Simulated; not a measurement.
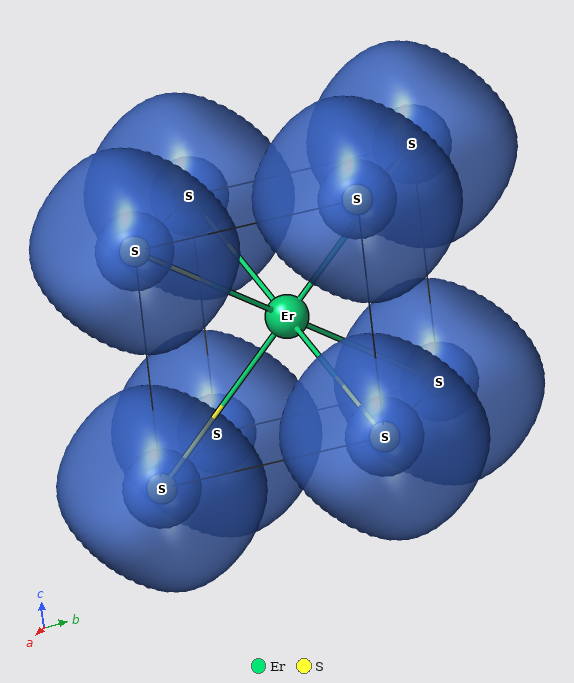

Figure 1: ErS. Isosurface of the ELF at 0.65 (blue), seen slightly off an axis. Core shells and regions of very low density are left out. Sticks mark near contacts.

Space group Immm; built by placing these elements on a known structure type; the SCF solution may not be the lowest one; Hubbard U of 4.65 eV on Er f only.

Method: DFT, PAW plane waves, PBEsol+U, spin-orbit.

### What do the ELF domains correspond to?

At this value the surface marks out one region wrapped around S (its valence shell), counted in one cell of 2 atoms. Regions shared between cells count once. Along the contacts the grid gives the following. Er–S (2.79 Å): the ELF peaks at about 0.85 in the valence shell of S, 0.8 Å from its nucleus, and drops to about 0.10 between the two atoms; no localised pair shows between them.

### How much charge does the calculation move between the atoms?

Electrons move from Er towards S. Bader charges: Er +1.42 and S −1.42 e.

The run behind this (2 atoms in its input) took 9.9 min of wall time on 2 threads of Arm Neoverse V1, with a peak memory of 0.91 GiB. The command was `dft run input.yaml --threads 2 --pin off --max-ram 3584MiB --backend cpu --events-out ev --progress --plain --runs-dir out`. The host was shared, and the program was a development build.
